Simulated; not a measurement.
## Electronic structure of ZrH2 in real space

```
CELL_PARAMETERS angstrom
3.12399 0.00000 0.00000
0.00000 3.12399 0.00000
0.00000 0.00000 3.02182
ATOMIC_POSITIONS crystal
Zr 0.50000 0.50000 0.00000
H 0.50000 0.00000 0.50000
H 0.00000 0.50000 0.50000
```

Space group P4/mmm; a structure generated by program, which may or may not match a known phase.

The calculation used DFT PBE, scalar-relativistic, plane waves, PAW.

In a PAW calculation such maps are meaningful between the atoms, not at the nuclei.

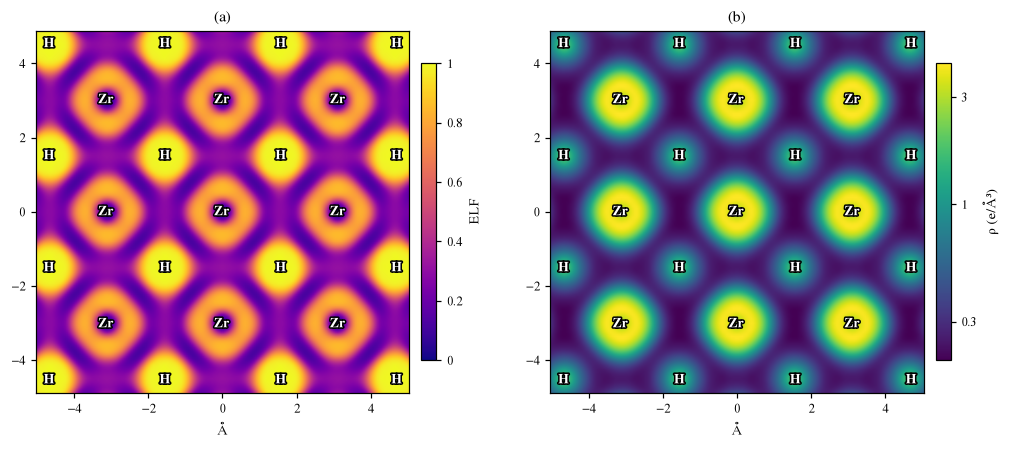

Figure 1. (a) electron localisation function; (b) valence electron density on the (010) plane of the conventional cell.

> Interpret the plot.

The plane passes through Zr and H nuclei.
Zr–H (2.17 Å): ρ is about 0.39 e/Å³ halfway; the ELF climbs to about 1 towards the hydrogen.
Zr–Zr (3.02 Å): ρ is about 0.25 e/Å³ halfway; the ELF is about 0.30 at the midpoint; no shared electron pair shows on this line.
Zr–Zr (3.12 Å): ρ is about 0.2 e/Å³ halfway; the ELF is about 0.30 at the midpoint (no shared electron pair shows on this line).
Between the atoms the lowest density in this plane is 0.2 e/Å³.
The features right at Zr lie inside the PAW spheres, where the map follows smoothed inner orbitals and isn't to be read closely.

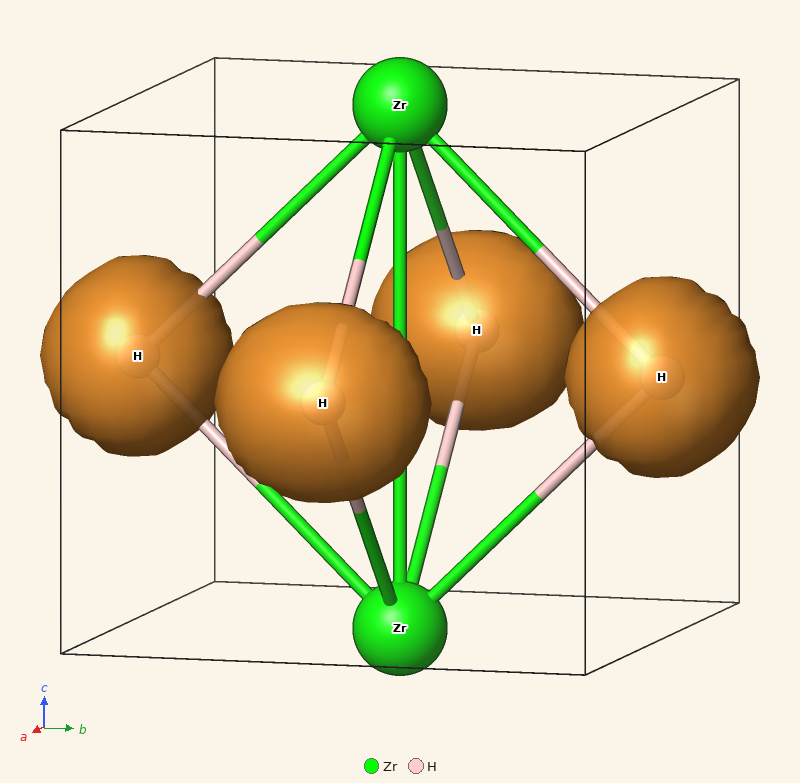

Figure 2. Isosurface of the electron localisation function at 0.9 (orange), seen slightly off an axis. Core shells and regions of very low density are left out. Sticks mark near contacts.

> What do the ELF domains correspond to?

At this value the surface marks out two regions around hydrogen nuclei, counted in one cell of 3 atoms. Regions shared between cells count once.

> Does the calculation make it a metal, or give it a gap?

It has no gap at the Fermi level in this calculation.

A run of the PBE cell relaxation behind this (3 atoms in its input) took 40 s on one thread of Intel Xeon Platinum 8259CL (Skylake/Cascade Lake), with a peak memory of 0.46 GiB. The command was `dft run input.yaml --threads 1 --pin off --max-ram 2560MiB --backend cpu --events-out ev --progress --plain --runs-dir out`. The host was shared, and the program was a development build.
